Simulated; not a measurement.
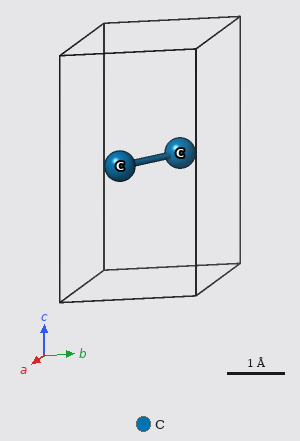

Normal modes of a crystal of C (a generated structure), space group P6/mmm (No. 191), at the zone centre. Style: ball-and-stick. Shown: the cell of the calculation, slightly off an axis.

All numbers below come from DFT PBE, scalar-relativistic, plane waves, PAW. Set-up: plane-wave cutoff 420 eV; k-point mesh 24 × 24 × 12; occupations fermi dirac; smearing width 0.15 eV; no spin polarisation.

The frequencies depend somewhat on the k-mesh and the smearing.

### List the optical modes.

The calculation's cell holds 2 atoms, so there are 3 optical modes, in 2 levels. The optical modes span B₁g + E₂g. No level is unstable.

```
level  symmetry  frequency (cm⁻¹)      activity
    1       B₁g               872        silent
    2       E₂g              1555  Raman-active
```

The modes drawn as arrows (one member of each degenerate set):

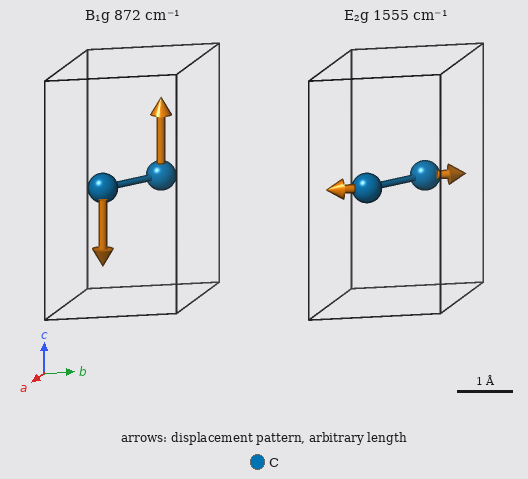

The PBE phonon run behind this took 20 min of wall time on one thread of Arm Neoverse V1, with a peak memory of 1.4 GiB. The command was `dft run input.yaml --threads 1 --pin off --max-ram 2560MiB --backend cpu --events-out ev --progress --plain --runs-dir out`. The host was shared with other jobs. The program was a development build.
